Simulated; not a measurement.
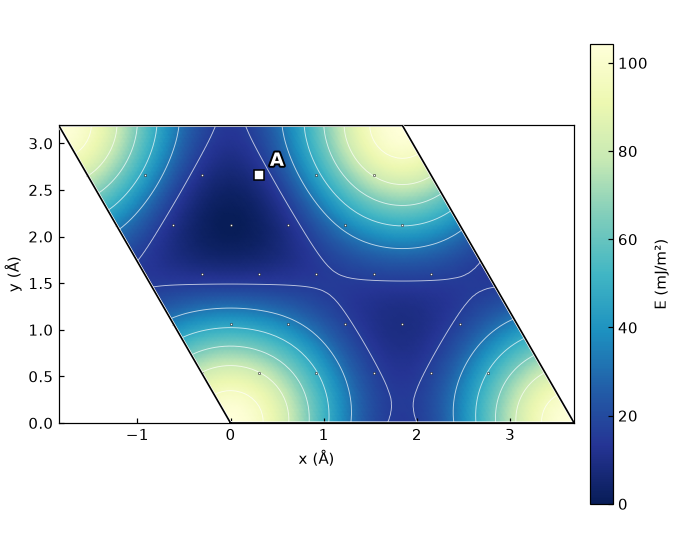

A bilayer of two TiTe₂ sheets of the 1H type, the upper one turned by 180 degrees about the normal (6 atoms in the cell). The upper layer of a bilayer is slid over the lower one; relaxed at each slide: nothing; the origin of the map has Te6 above Te2; the distance between the facing planes is held at 3.73 Å. Places are given modulo a cell vector. The map is drawn in real space over the plane of the slide. Grid: 6 × 6 points; 10 points were computed and 26 follow by symmetry. Energies are in mJ/m², from the lowest grid point. At a held distance the lowest stacking need not be the one that binds best once the distance relaxes. Method: DFT PBE+D3(BJ), scalar-relativistic, plane waves, PAW. Settings: cutoff 420 eV, k-mesh 9×9×1, gaussian smearing 0.05 eV, no spin polarisation.

Drawn: a smooth colour map with a few white contour lines, dots at the grid points, the outline of one cell of the plane, the point A. Between grid points the surface is interpolated.

> Which way does the force act at A, and how strong is it?

A, at (3/6, 5/6) of the cell vectors, is not a stationary point. The computed force is 0.028 eV/Å in the plane, pointing down and left in the picture (components −0.023 and −0.016 eV/Å, for the cell of 11.77 Å², or 38 mJ/m² for each Å).

The run behind this (6 atoms in its input) took 5.2 min (wall time) on one thread of Intel Xeon 6975P-C (Granite Rapids). Command: `dft run input.yaml --threads 1 --pin off --max-ram 3072MiB --backend cpu --events-out ev --progress --plain --runs-dir out`. The host was shared with other jobs. The program was a development build.
